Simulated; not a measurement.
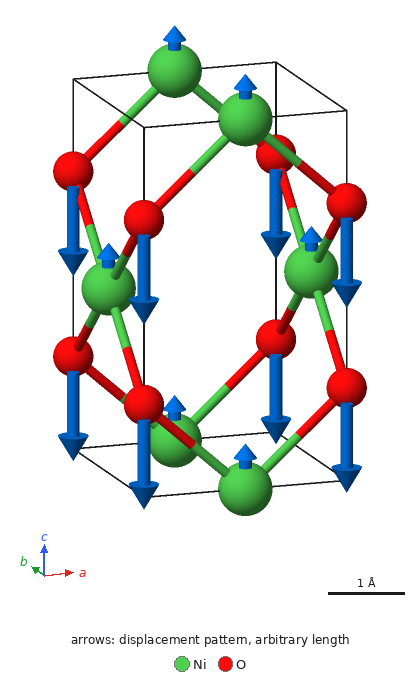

Normal modes of a crystal of NiO (a generated structure), space group P4₂/mmc (No. 131), at the zone centre. The optical levels lie at 208 (×2), 346, 414 (×2), 600 (×2), 605, 633 cm⁻¹. One mode is drawn. The blue arrows give the relative displacements of the atoms. The picture is a ball-and-stick view of the cell of the calculation, seen slightly off an axis.

All numbers below come from DFT PBE, scalar-relativistic, plane waves, PAW. Set-up: plane-wave cutoff 420 eV; k-point mesh 16 × 16 × 10; occupations fermi dirac; smearing width 0.15 eV; no spin polarisation.

The frequencies depend somewhat on the k-mesh and the smearing.

Question: To which level does it belong?

Answer: The level at 605 cm⁻¹. This is the A₂u mode, optical level 5 of 6, counted from below, infrared-active by symmetry. The O sublattice moves against the Ni sublattice, along c; the kinetic energy is shared as O 79 %, Ni 21 %. In this calculation the crystal has no gap, so free carriers would screen its infrared response.

The PBE phonon run behind this took 8.4 min on one thread of Intel Xeon at 2.7 GHz, with a peak memory of 1.9 GiB. Command: `dft run input.yaml --threads 1 --pin off --max-ram 2560MiB --backend cpu --events-out ev --progress --plain --runs-dir out`. The host was shared with other jobs. The program was a development build.
